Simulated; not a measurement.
System TiTe; source of the atomic positions: the geometry relaxed with the program, DFT, PAW plane waves, lda+U; the starting structure was generated, so it need not be a known form of this composition.

```cif
data_structure
_symmetry_space_group_name_H-M 'P 1'
_symmetry_Int_Tables_number 1
_cell_length_a 4.5864
_cell_length_b 4.5864
_cell_length_c 6.4838
_cell_angle_alpha 90.000
_cell_angle_beta 90.000
_cell_angle_gamma 90.000
_cell_volume 136.38
loop_
_atom_site_label
_atom_site_type_symbol
_atom_site_fract_x
_atom_site_fract_y
_atom_site_fract_z
_atom_site_occupancy
Ti1 Ti 0.00000 0.00000 0.00000 1
Te1 Te 0.00000 0.50000 0.75000 1
Ti2 Ti 0.50000 0.50000 0.50000 1
Te2 Te 0.50000 0.00000 0.25000 1
```

Bonds are taken as Te–Ti below 3.2 Å; no other contact counts. The graph is simplified in the usual way: terminal and isolated atoms are pruned, two-connected atoms become edges.

What net does this leave?

The result is a uninodal 4-connected, three-periodic net: Ti and Te are 4-connected nodes. It is the dia net, known from diamond, zinc blende and cristobalite. It is a single net, without interpenetration.

```tsv
node	links	point symbol	coordination sequence
Ti and Te	4	6⁶	4 12 24 42 64
```

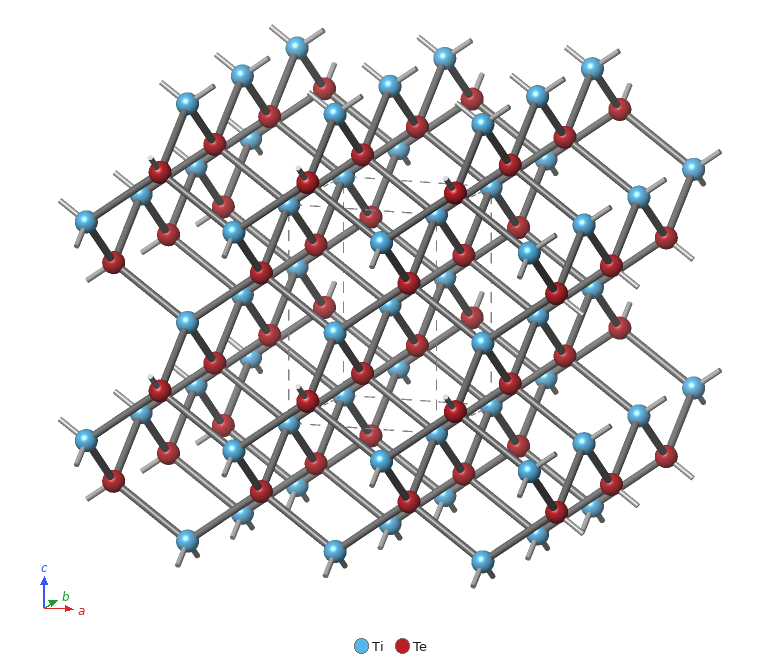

Nodes are coloured by element. Edges to nodes outside the piece are drawn as stubs.

The run behind this (4 atoms in its input) took 38 s on 2 threads of Intel Xeon 6975P-C (Granite Rapids), with a peak memory of 0.59 GiB. Launch command: `dft run input.yaml --threads 2 --pin off --max-ram 4096MiB --backend cpu --events-out ev --progress --plain --runs-dir out`. The host was shared, so the time is rough. The program was a development build.
